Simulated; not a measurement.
## Single-point calculation, with input and output: Ge$_{2}$Se

The run: single-point calculation of Ge$_{2}$Se (3 atoms in the cell). Method and program: DFT PBE, scalar-relativistic, plane waves, PAW, no spin polarisation.

The structure was made by swapping elements on the sites of another compound; it need not be a known phase. It belongs to a series of runs on one base structure; here: 3R molybdenite type (R3m, No. 160). Figures and captions count atoms from 1; the log counts them from 0 in places.

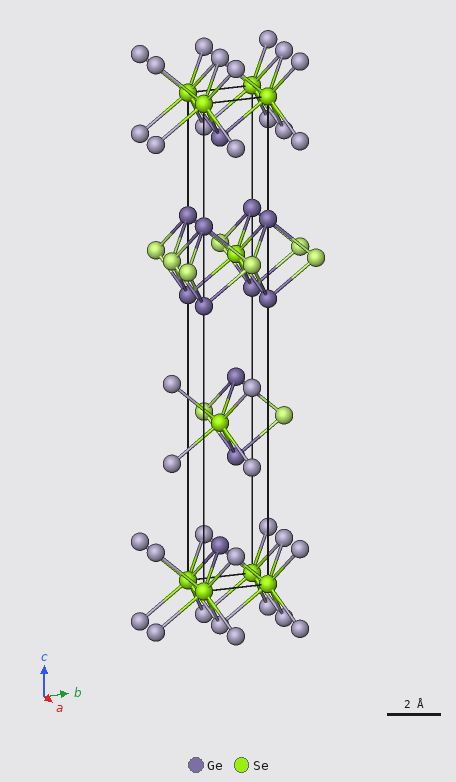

*The structure (ball-and-stick view of the cell 3 times as large as that of the calculation, set on its symmetry axes, seen slightly off an axis; neighbours outside the cell are drawn fainter).*

Results in brief

| quantity | value |
| --- | --- |
| outcome | converged |
| space group (tolerance 0.01 Å) | R3m (160) |
| electrons treated | 44 |
| free energy | −14056.3484 eV |
| Fermi energy | 11.957 eV |
| gap on the k-point mesh | none (metallic) |
| pressure | 28.44 GPa |
| largest force (length of the vector) | 4.651 eV/Å |
| hardware | 1 thread of Intel Xeon (Granite Rapids), 192 GiB of memory available, shared host |
| wall time | 2.1 s |
| peak memory | 0.35 GiB |

The cell is under a pressure of 28 GPa at this level, so it is not at its volume of zero pressure.

Input
```yaml
crystal:
  lattice:
    - [1.6247776217, 0.9380657972, 6.2908930191]
    - [-1.6247776217, 0.9380657972, 6.2908930191]
    - [0.0, -1.8761315945, 6.2908930191]
  atoms:
    - { symbol: Ge, position: [0.7484, 0.7484, 0.7484] }
    - { symbol: Ge, position: [0.5849, 0.5849, 0.5849] }
    - { symbol: Se, position: [0.0, 0.0, 0.0] }
basis:
  ecutwfc: 420
kpoints:
  mp_grid: { grid: [6, 6, 6] }
hamiltonian:
  xc: pbe
scf:
  occupations: { method: gaussian, width: 0.1 }
  lower_state_search: "off"
output:
  forces: true
  stress: true
  eigenvalues: true
```

Launched with:
```bash
dft run input.yaml --threads 1 --pin off --max-ram 2560MiB --backend cpu --events-out ev --progress --plain --runs-dir out
```

Output
```
basis.fft_grid_basis auto: the FFT boxes are laid along the combinations [[1, 0, -1], [0, 1, -1], [0, 0, 1]] of the cell's own vectors, 3.250, 3.250 and 6.565 Å long. The dense box has 24×24×45 points. Along the cell's own vectors, as sized, it would have 45×45×45, 3.52 times as many. Of the 6 symmetry operations that the crystal satisfies within crystal.symmetry.tolerance (time reversal apart; of a slab, those that keep its plane) the dense box along the cell's own vectors carries 6, and the one as laid loses 4 of those. basis.fft_grid_basis: typed keeps the cell's own vectors: state it where this run's energies or levels are differenced outside the engine with another run's, or held beside a run that keeps those vectors.
Engine: dft, x86_64-unknown-linux-gnu
Pseudopotentials: kind: paw
Pseudopotential: Ge, paw, valence charge 14, recommended cutoff 420 eV (normal), Ge.paw
Pseudopotential: Se, paw, valence charge 16, recommended cutoff 420 eV (normal), Se.paw
Functional definition: PBE
  parameter kappa = 0.804
  parameter beta = 0.06672455060314922
  exchange = pbe_x(kappa = kappa, mu = beta*pi^2/3)
  correlation = pbe_c(beta = beta)
Crystal: 3 atoms, lattice volume = 57.530 Å³
Basis set: ecut = 420 eV, 1167 PW (Γ), FFT grids on a1−a3, a2−a3, a3, exchange–correlation on 48×48×90 points (8 copies of the dense FFT grid, shifted against one another)
Bands: 27, of which v1, the nominal top of the filled ones, is band 22 counted from 1 (21 counted from 0)
Symmetry: 6 space group operations
Space group: R3m (ITA 160), of the structure as read, at distance tolerance 3.9e-5 Å
k-points: 32 of 216 (time reversal used)
Non-local potential: Ge, projectors of the file, l = 0: 2, l = 1: 2, l = 2: 3, l = 3: 1
Non-local potential: Se, projectors of the file, l = 0: 2, l = 1: 2, l = 2: 3, l = 3: 1
PAW form: soft (Blöchl's): semilocal exchange-correlation on the pseudo side does not see the compensation charge
PAW one-centre angular grid: Ge, 590 points (default); XC on 64 Gauss nodes
PAW one-centre angular grid: Se, 590 points (default); XC on 64 Gauss nodes
Initial density: superposition of atomic densities (neutral atoms: chi_scale 0, normalization atom), corrected by the library's trained network
Initial wavefunctions: pseudopotential atomic-orbital guess
Functional: x = pbe(κ = 0.804, μ = 0.2195149727645171), c = pbe(β = 0.06672455060314922)
SCF iter   1: F=—  HF=-14056.350007 eV  |F-HF|=—  |Δ(HF+E_count)|=         —  Δρ=3.91e-3  dr2=6.73e-3  ethr=1.77e-3  ⟨swp⟩=5.4  Hψ=3556  notcnv=0
preconditioner: auto → LDOS  [metal: Δε(μ)=0.044 eV  Ē_g=20.975 eV  σ=0.100 eV  W_gap=0.24  n_scr=22 (ndim 8)  ℏωp=28.5 eV  f_vac=0.014  D(μ)=1.68/eV (n_scr^D=10)  β→1.0]
SCF iter   2: F=—  HF=-14056.348796 eV  |F-HF|=—  |Δ(HF+E_count)|=   1.21e-3  Δρ=1.11e-3  dr2=1.42e-3  ethr=1.53e-5  ⟨swp⟩=2.0  Hψ=1794  notcnv=0
SCF iter   3: F=—  HF=-14056.348609 eV  |F-HF|=—  |Δ(HF+E_count)|=   1.87e-4  Δρ=7.92e-4  dr2=2.68e-4  ethr=3.23e-6  ⟨swp⟩=2.0  Hψ=1545  notcnv=0
SCF iter   4: F=—  HF=-14056.348402 eV  |F-HF|=—  |Δ(HF+E_count)|=   2.07e-4  Δρ=1.77e-4  dr2=2.30e-5  ethr=6.09e-7  ⟨swp⟩=2.0  Hψ=1481  notcnv=0
SCF iter   5: F=—  HF=-14056.348424 eV  |F-HF|=—  |Δ(HF+E_count)|=   2.23e-5  Δρ=6.69e-5  dr2=4.31e-6  ethr=5.23e-8  ⟨swp⟩=2.0  Hψ=1543  notcnv=0
SCF iter   6: F=-14056.348424 eV  HF=-14056.348424 eV  |F-HF|=6.86e-8  |Δ(HF+E_count)|=   4.91e-7  Δρ=1.27e-5  dr2=9.18e-8  ethr=2.27e-10  ⟨swp⟩=5.2  Hψ=4292  notcnv=0
SCF 1 converged in 6 iterations: F = -14056.348424 eV  dr2 = 9.18e-8
  greatest PAW one-centre occupation: 1.000 electrons in one spin orbital (limit 2), on the Se atom at site 2 (counted from 0), in its partial waves of l = 2
```

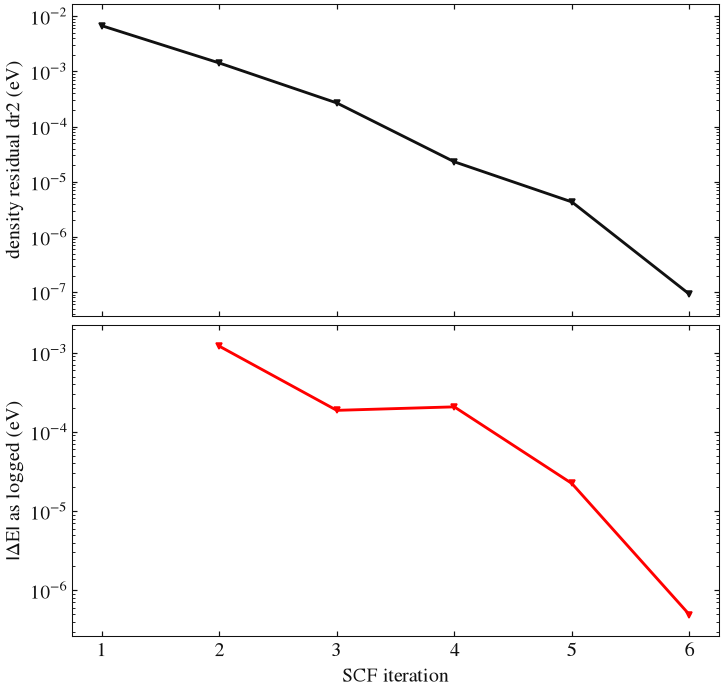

*Convergence of the self-consistent field: density residual dr2 and size of the energy change against the SCF iteration.*

The residual falls at every step.

```
SCF converged after 6 iterations
Free energy (F): -14056.348424 eV
Harris-Foulkes:  -14056.348424 eV  (|F-HF|=6.86e-8)
Internal energy: -14056.340039 eV  (E = F + TS)
E sigma→0 (E₀):  -14056.344232 eV
Entropy (-TS):   -0.008385 eV (-2.795 meV/atom)
Fermi energy:    11.956680 eV
--- Per-component energies (eV) ---
  E_band       = -579.569187
  E_kinetic    = 350.174973
  E_local      = -7557.438522  (includes V_loc(G=0)·N_el)
  E_nonlocal   = 236.073985
  E_hartree    = 3508.392927
  E_xc         = -260.384014
  E_vxc        = -233.784378  (∫ρ·V_xc dr)
  E_paw        = -5942.761238  (= ΣΔE_a)
  E_vpaw       = -391.387788  (= ΣTr[D̂ρ^β])
  E_aug_tail   = -0.000009  (compensation charges beyond the density's cutoff)
  E_ewald      = -4390.398141
  E_smearing   = -0.008385  (= −TS)
  E_closure    = 0.000000  (closes the sum)
  Σ components = -14056.348424   (vs F -14056.348424, Δ=0.00e0)
--- Forces (eV/Å), atoms counted from 1 ---
  atom   1  Ge     0.00000000    -0.00000000     4.55666698
  atom   2  Ge     0.00000000     0.00000000    -4.65093229
  atom   3  Se     0.00000000    -0.00000000     0.09426451
  max |Σ_I F_I| component: 8.03e-7 eV/Å
--- Stress (GPa, compression-positive) ---
       25.801301       0.000000      -0.000000
        0.000000      25.801301      -0.000000
        0.000000      -0.000000      33.728970
  P = ⅓ Tr σ = 28.4439 GPa (284.439 kbar)
--- Band table (eV; the first three rows and the last of 32) ---
  k-point 0: bands = ["-37.7847", "-37.7807", "-37.7807", "-37.7588", "-37.7588", "-13.3792", "-13.3503", "-13.3503", "-13.3306", "-13.3306", "-13.3293", "-13.3225", "-13.3225", "-13.3076", "-13.3076", "-6.6430", "-0.0498", "3.7523", "9.4690", "9.4690", "10.8056", "12.4266", "15.5824", "15.5824", "16.2660", "16.2660", "16.6734"]
  k-point 1: bands = ["-37.7840", "-37.7812", "-37.7808", "-37.7588", "-37.7574", "-13.3736", "-13.3643", "-13.3490", "-13.3383", "-13.3271", "-13.3257", "-13.3225", "-13.3158", "-13.3090", "-13.2998", "-6.1804", "0.4374", "3.9932", "6.7665", "8.7080", "10.5317", "13.1150", "13.6764", "15.2135", "15.4574", "16.8223", "17.6155"]
  k-point 2: bands = ["-37.7826", "-37.7823", "-37.7811", "-37.7587", "-37.7546", "-13.3940", "-13.3635", "-13.3524", "-13.3504", "-13.3300", "-13.3269", "-13.3220", "-13.2984", "-13.2962", "-13.2796", "-4.9181", "1.8563", "2.2097", "6.3389", "7.6490", "7.9658", "11.5031", "12.9743", "13.9075", "14.1325", "16.3691", "18.0875"]
  k-point 31: bands = ["-37.7847", "-37.7807", "-37.7807", "-37.7588", "-37.7588", "-13.3766", "-13.3518", "-13.3518", "-13.3316", "-13.3292", "-13.3292", "-13.3232", "-13.3232", "-13.3068", "-13.3068", "-6.6250", "-0.4196", "5.4946", "7.6582", "9.4632", "9.4632", "13.5169", "15.4932", "15.4932", "16.4601", "16.4601", "17.3816"]
```

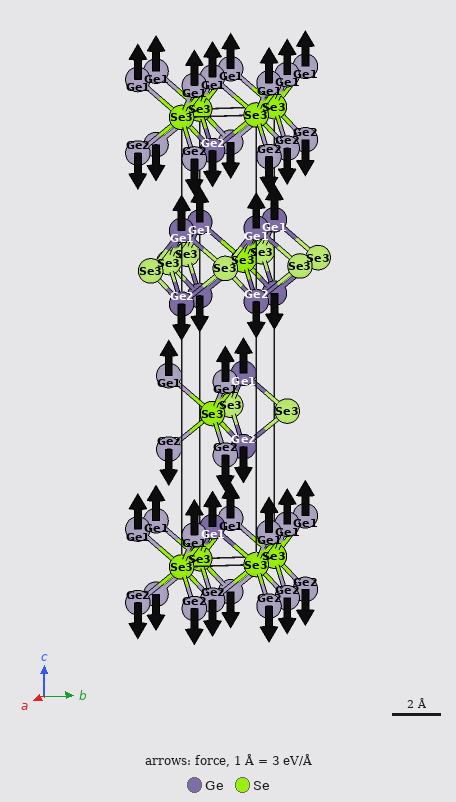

*Forces on the atoms as black arrows (ball-and-stick view of the cell 3 times as large as that of the calculation, set on its symmetry axes, seen slightly off an axis; neighbours outside the cell are drawn fainter; atoms are numbered from 1 in the order of the input); the smallest are left out.*

The largest act on Ge2 (4.65 eV/Å); Ge1 (4.56 eV/Å). The geometry is not a stationary point of this energy.

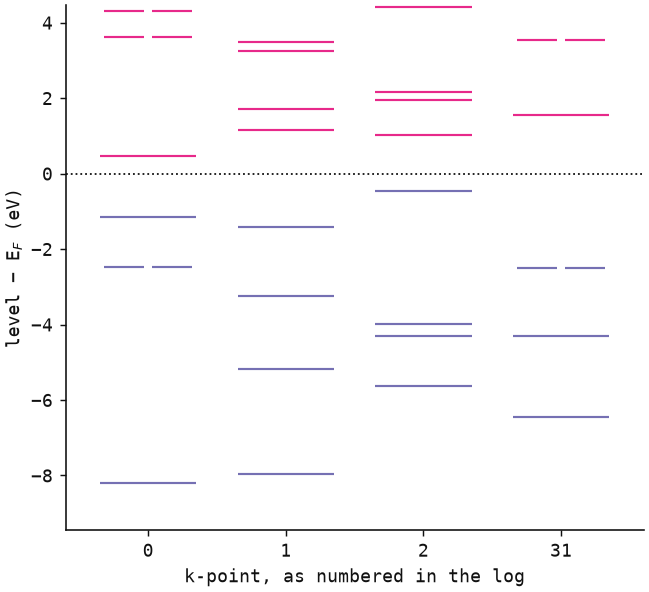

*Kohn–Sham levels near the Fermi level (dotted) at the few k-points that the log prints; levels within 0.02 eV of each other stand side by side.*

The system is metallic on the full mesh.
